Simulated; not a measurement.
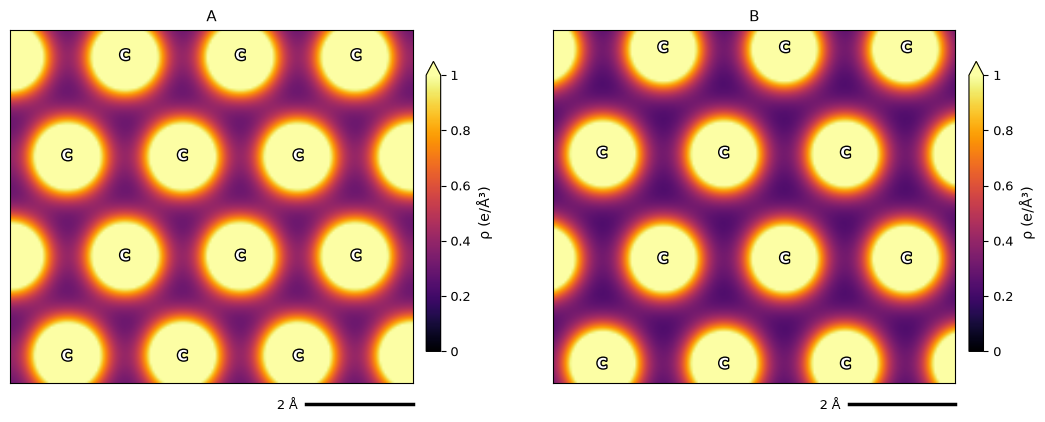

C. The valence pseudo-density of two cells that differ in size, on the (111) plane of each (indices in the axes of the calculation cell), at one length scale and on one colour scale; one has 7.2 and the other 8.4 Å³ an atom.

All numbers below come from DFT, RPBE, plane waves (420 eV) with PAW, scalar-relativistic.

In a PAW calculation such maps are meaningful between the atoms, not at the nuclei.

The larger cell:

```xyz
1
Lattice="0.0000 1.6122 1.6122 1.6122 0.0000 1.6122 1.6122 1.6122 0.0000" Properties=species:S:1:pos:R:3 pbc="T T T"
C     0.0000    0.0000    0.0000
```

The smaller cell: a = 2.166 Å, b = 2.166 Å, c = 2.166 Å, α = 60.00°, β = 60.00°, γ = 60.00°.

> Which panel shows the smaller cell, and what does the compression change?

Panel A is the smaller cell, by 14 % in volume. From the larger cell to the smaller, C–C goes from 2.28 to 2.17 Å, and the density at its midpoint from 0.32 to 0.41 e/Å³; the pressure goes from −13 to 6 GPa.

Cost: of two timed runs behind this (RPBE equation of state), the shorter took 0.57 s of wall time and the longer 0.69 s, on 2 threads of Arm Neoverse V2. The hosts were shared, and the program was a development build.
